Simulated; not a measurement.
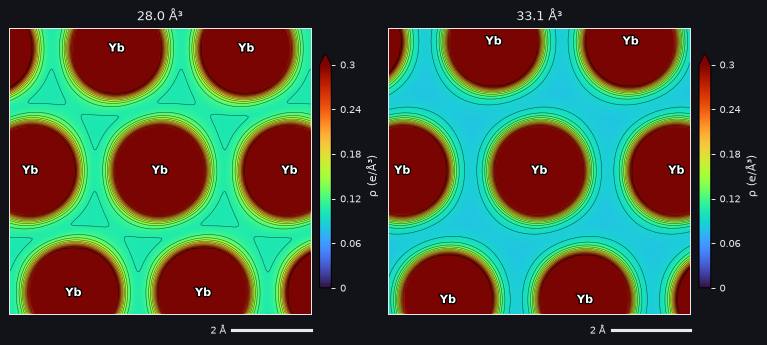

Yb. The valence pseudo-density of cells scaled evenly to different volumes (given per atom above each panel), on the (010) plane of each (indices in the axes of the cell below), at one length scale and on one colour scale.

A generated structure, not necessarily the stable one; computed without spin polarisation; no Hubbard U on the f states and no spin–orbit coupling.

Computed with DFT, PBEsol, plane waves (420 eV) with PAW, scalar-relativistic.

Core electrons are frozen (PAW), and the valence fields are smoothed inside the atomic spheres.

The largest cell:

```
Yb
1.0
    -2.02195    2.02195    2.02195
     2.02195   -2.02195    2.02195
     2.02195    2.02195   -2.02195
Yb
1
Direct
  0.00000 0.00000 0.00000
```

| volume (Å³/atom) | Yb–Yb contact in the plane (Å) | ρ at its midpoint (e/Å³) | pressure (GPa) | 
| --- | --- | --- | --- |
| 27.98 | 3.312 | 0.107 | 3.8 | 
| 31.79 | 3.457 | ? | ? | 
| 33.07 | 3.502 | 0.085 | −0.9 | 

What values belong in the row with question marks?

Answer. Over the known rows ln ρ falls by 1.21 per Å of Yb–Yb distance (the line through the two), which gives 0.090 e/Å³ at 3.457 Å; the calculation gives 0.090 e/Å³. For the pressure, a straight line in volume between the neighbouring rows gives 0.3 GPa; the calculation gives 0.0.

Run times: 3 timed runs behind this (PBEsol equation of state) took 1.1 to 1.3 s of wall time each, on 2 threads of Intel Xeon 6975P-C (Granite Rapids). Launch command: `dft run input.yaml --threads 2 --pin off --max-ram 5120MiB --backend cpu --events-out ev --progress --plain --runs-dir out`. The hosts were shared, so the times are rough. The program was a development build.
